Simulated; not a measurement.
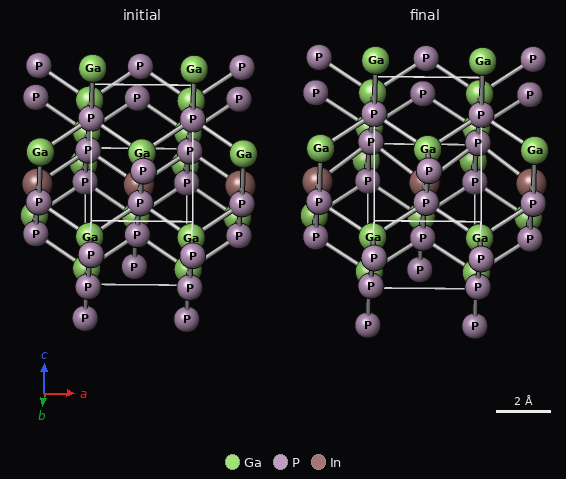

The structure of a crystal of InGa$_{3}$P$_{4}$ (a generated structure, set up in Pmm2) before (left) and after (right) a relaxation, at one scale.

Style: ball-and-stick. Shown: the cell of the calculation, from a free direction.

All numbers below come from an electronic-structure code, DFT, PBE, plane waves, PAW. (plane-wave cutoff 420 eV; k-point mesh 6 × 4 × 4; occupations fermi dirac; smearing width 0.02 eV; no spin polarisation; cell and atoms relaxed; force threshold 0.005 eV/Å)

What changed between the two?

After 5 accepted moves (7 points after the start) the energy has fallen by 212 meV per atom. The largest force component goes from 2.7 to 0.0009 eV/Å. The pressure goes from 18.09 to 0.00 GPa. The SCF was repeated twice at an unchanged geometry on a basis and grid sized afresh for the cell, which shifted the energy by 1.5 meV per atom at most. The largest move relative to the cell is that of a P atom, 0.17 Å along +c. Largest moves by element: P 0.17 Å, Ga 0.07 Å. In stays in place. The volume changes by +17.5 %, with a 3.764 → 3.967 Å (+5.4 %), b 7.529 → 7.950 Å (+5.6 %), c 5.323 → 5.622 Å (+5.6 %). Among the contacts that change: In–P 2.305 → 2.554 Å, Ga–P 2.305 → 2.409 Å, Ga–P 2.305 → 2.377 Å. Bond angles that change, for instance: Ga–P–Ga 109.5° → 118.1°, In–P–In 109.5° → 103.0°, P–In–P 109.5° → 103.0°. The space group stays Pmm2 (No. 25).

The PBE relaxation behind this (8 atoms in its input) took 33 s of wall time on 4 threads of Intel Xeon Platinum 8488C (Sapphire Rapids), with a peak memory of 0.67 GiB. Command: `dft run input.yaml --threads 4 --pin off --max-ram 6451MiB --backend cpu --events-out ev --progress --plain --runs-dir out`. The host was shared, so the time is rough. The program was a development build.
